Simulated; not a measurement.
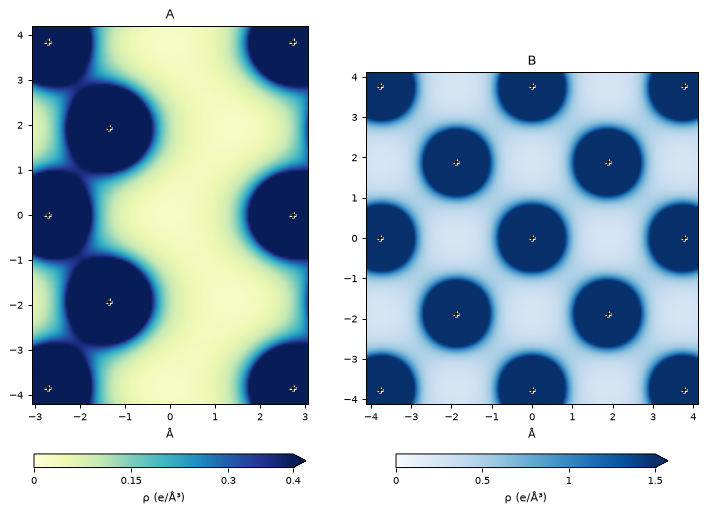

The valence charge density (pseudo) of 2 systems, each on a plane through atoms (crosses mark nuclei in the plane).

Method: DFT, RPBE, plane waves (420 eV) with PAW, scalar-relativistic.

System 1: Re, the (001) plane of the conventional cell. Space group Fm-3m; set up as Re, fcc; a generated structure, not necessarily the stable one; changed on purpose from its base cell (volume × 0.88); computed pressure about 60 GPa in this cell; computed without spin polarisation.

```cif
data_structure
_symmetry_space_group_name_H-M 'P 1'
_symmetry_Int_Tables_number 1
_cell_length_a 3.7654
_cell_length_b 3.7654
_cell_length_c 3.7654
_cell_angle_alpha 90.000
_cell_angle_beta 90.000
_cell_angle_gamma 90.000
_cell_volume 53.39
loop_
_atom_site_label
_atom_site_type_symbol
_atom_site_fract_x
_atom_site_fract_y
_atom_site_fract_z
_atom_site_occupancy
Re1 Re 0.00000 0.00000 0.00000 1
Re2 Re 0.50000 0.50000 0.00000 1
Re3 Re 0.50000 0.00000 0.50000 1
Re4 Re 0.00000 0.50000 0.50000 1
```

System 2: Cu, the (101) plane of the conventional cell. Space group Fd-3m; set up as Cu, diamond; a generated structure, not necessarily the stable one; a base cell at its own volume; computed without spin polarisation.

Match each panel to its system.

Answer. Panel A is system 2, Cu: the plane holds Cu. Cu–Cu (2.36 Å): the density is about 0.37 e/Å³ at the midpoint. Panel B is system 1, Re: the plane holds Re. Re–Re (2.66 Å): the density is about 0.49 e/Å³ at the midpoint.

Timing: of two timed runs behind this (RPBE equation of state), the shorter took 0.5 s of wall time and the longer 1.6 s, on 2 threads of AMD EPYC 9R45 (Zen 5) or Intel Xeon Platinum 8375C (Ice Lake). Launch command of the longer: `dft run input.yaml --threads 2 --pin off --max-ram 5120MiB --backend cpu --events-out ev --progress --plain --runs-dir out`. The hosts were shared, and the program was a development build.
